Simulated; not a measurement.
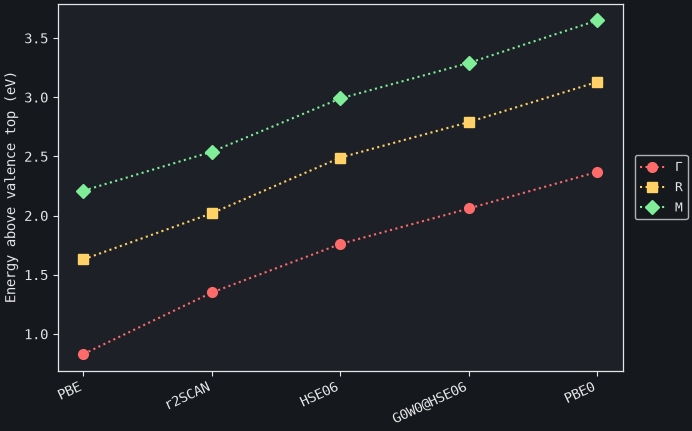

Lowest conduction level at each named k point, counted from the valence-band top at Γ, by several methods on one cell of ZnCdTe₂ (ordered alloy on zincblende lattice), space group P-4m2 (No. 115), 4 atoms in the cell, relaxed with r2SCAN; a = 4.464 Å, c = 6.382 Å (tetragonal axes). All runs are without spin-orbit coupling and carry no moments.

Q: How do the methods rank at Γ?

A: From low to high: PBE 0.83, r2SCAN 1.35, HSE06 1.76, G0W0@HSE06 2.06, PBE0 2.37 eV.

Q: Do the methods agree on which of these conduction levels is lowest?

A: Yes: all put it at Γ.

```csv
method,program,Γ (eV),R (eV),M (eV)
PBE,unnamed code,0.83,1.63,2.21
r2SCAN,unnamed code,1.35,2.02,2.54
HSE06,unnamed code,1.76,2.49,2.99
G0W0@HSE06,unnamed code,2.06,2.79,3.29
PBE0,unnamed code,2.37,3.13,3.65
```

Settings. PBE: built-in PAW set, 6×6×4 k mesh, 420 eV cutoff, Fermi-Dirac smearing of 0.02 eV. r2SCAN: built-in PAW set, 6×6×4 k mesh, 500 eV cutoff, fixed occupations. HSE06: built-in PAW set, 4×4×4 k mesh, 420 eV cutoff, fixed occupations. G0W0@HSE06: HSE06, built-in PAW set, 4×4×2 k mesh, 420 eV cutoff, fixed occupations, G0W0 with empty bands 478, screening cutoff 140 eV and frequency treatment contour deformation. PBE0: built-in PAW set, 4×4×4 k mesh, 420 eV cutoff, fixed occupations.

These are five of the 6 methods that were run on this cell. Spin-orbit coupling is left out, which matters for Te. The cell was built by a generator and needn't be a form met in nature. r2SCAN, HSE06, G0W0@HSE06 and PBE0: the PAW data sets were made with another functional. LDA, GGA and most meta-GGA functionals understate gaps. HSE06 and PBE0: the k mesh is thin for exact exchange. G0W0@HSE06: the k mesh is coarse, so the values aren't converged, least of all with exact exchange. G0W0@HSE06: the filled d shell of Cd and Zn makes GW gaps converge slowly, so they lie under their value at the basis limit. The GW values are at finite bands, cutoffs and mesh, short of the basis limit.

Timing: 5 timed runs behind this (inputs of 4 atoms) took 17 s to 13 min of wall time each (median 2.5 min), on 2 threads of Arm Neoverse V2. Of these: PBE band structure, 17 s; r2SCAN single point, 20 s; HSE06 single point, 2.5 min; PBE0 single point, 2.5 min. Launch command of the longest: `dft run input.yaml --threads 2 --pin off --max-ram 3686MiB --backend cpu --events-out ev --progress --plain --runs-dir out`. This isn't a like-for-like benchmark. The hosts were shared, so the times are rough. The program was a development build.
